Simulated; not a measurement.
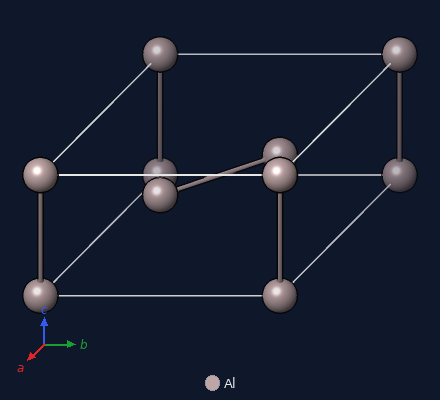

The structure, seen along [212]; the drawing may span several cells.

Structure (in its standard cell), the input geometry of an electronic-structure calculation (not necessarily at equilibrium); the starting structure was generated, so it need not be a known form of this composition:

```
CELL_PARAMETERS angstrom
4.60503 0.00000 0.00000
-2.30251 3.98807 0.00000
0.00000 0.00000 2.85028
ATOMIC_POSITIONS crystal
Al 0.00000 0.00000 0.00000
Al 0.33333 0.66667 0.50000
Al 0.66667 0.33333 0.50000
```

Predict the [212] zone-axis pattern (120 kV, kinematic, B = 1 Å²).

Answer. The spots form a rectangular net (close to square) whose two shortest vectors correspond to d = 2.32 Å and 2.30 Å, 90.0° apart. They are -1 0 1 and -1 2 0. The pattern has symmetry 2mm. Reflections such as 2 0 -2, 1 2 -2, 3 -2 -2 are allowed by the space group alone, but for these atoms absent or too weak to see.

Strongest reflections with d > 0.80 Å, one of each family (|F|² from tabulated Gaussian fits of the electron scattering factors, times a small damping for the curvature of the Ewald sphere):

```csv
hkl,d (Å),I (strongest = 100)
1 -2 0,2.303,100
1 0 -1,2.319,45
2 -2 -1,1.634,16
2 -4 0,1.151,12
3 -4 -1,1.031,4
```

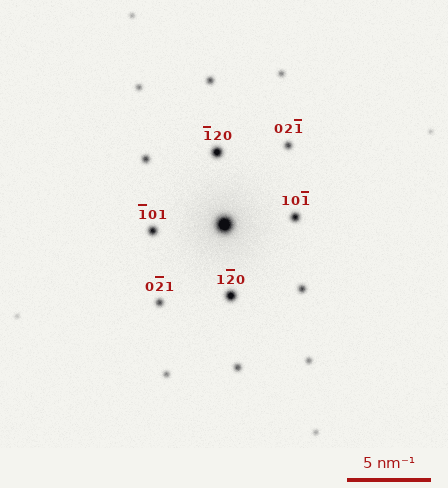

Calculated pattern, seen from the source side with [212] pointing towards the source.

Timing: the calculation behind this (3 atoms in its input) took 1.4 s (wall time) on 2 threads of Arm Neoverse V2. The command was `dft run input.yaml --threads 2 --pin off --max-ram 5120MiB --backend cpu --events-out ev --progress --plain --runs-dir out`. The host was shared, and the program was a development build.
